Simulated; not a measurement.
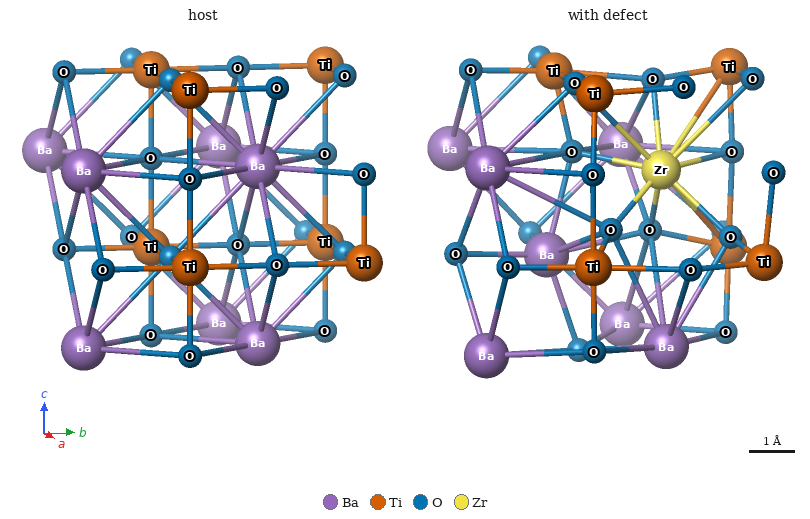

Left: perfect BaTiO$_{3}$. Right: the same region with a pair of point defects, after relaxing the atoms in a supercell of 40 sites. The picture is a ball-and-stick view of the atoms within 5.0 Å of one point, seen slightly off an axis.

Computed with DFT, PBEsol, PAW, plane waves. Settings: plane-wave cutoff 420 eV; k-point mesh 1 × 1 × 1; mesh shifted by (0.25, 0.25, 0.25); no spin polarisation. Fermi-Dirac smearing of 0.01 eV. The axes drawn are those of the host's conventional cell.

Q: What kind of defect was made?

A: A barium atom is replaced by zirconium and a titanium atom is replaced by barium, the two sites 3.4 Å apart.

The charge state of the cell is 0.

Q: How does the lattice respond?

A: In the host the Ba atom has 12 O at 2.81 Å; the Zr atom ends with 6 O at 2.04 to 2.30 Å. In the host the Ti atom has 6 O at 1.99 Å; the Ba atom ends with 6 O at 2.27 to 2.50 Å. Of the host's atoms, an oxygen atom moves furthest from its site, by 0.99 Å. The Zr atom itself moves 0.73 Å from where it was put. The Ba atom itself moves 0.31 Å from where it was put.

Limits of the set-up: the periodic images lie only 7.9 Å apart, so the values are limited by the cell's size.

The PBEsol relaxation behind this (40 atoms in its input) took 25 s of wall time on 8 threads of Intel Xeon 6975P-C. Command: `dft run in.yaml --threads 8 --pin off --max-ram 13300MiB --runs-dir r --events-out ev --progress --plain`. The machine was shared, so the time is rough. The program was a development build.
